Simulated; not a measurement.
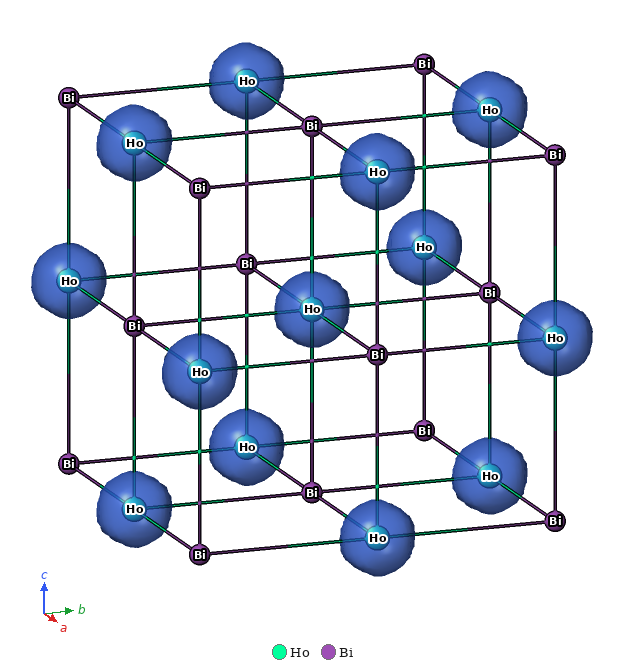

HoBi. Isosurface of the magnetisation density (up minus down) at +1 e/Å³ (blue), seen slightly off an axis. Sticks mark near contacts.

Space group Fm-3m; started from the rocksalt prototype; computed pressure about 2 GPa in this cell; the SCF solution may not be the lowest one; Hubbard U of 5 eV on Ho f only; spin-polarised.

Theory: DFT PBE+U, scalar-relativistic, plane waves, PAW.

Core electrons are frozen (PAW), and the valence fields are smoothed inside the atomic spheres.

> Where is the spin, and how is it ordered?

The spin density sits on Ho: +4.0 μB (×4) in one cell of 8 atoms: parallel moments, as they must be, since the calculation's own cell holds one magnetic site. The cell of the calculation (2 atoms) carries 4.0 μB of net spin moment.

Cost: the PBE+U single point behind this (2 atoms in its input) took 11 s of wall time on 4 threads of Arm Neoverse V1, with a peak memory of 0.71 GiB. The host was shared with other jobs. The program was a development build.
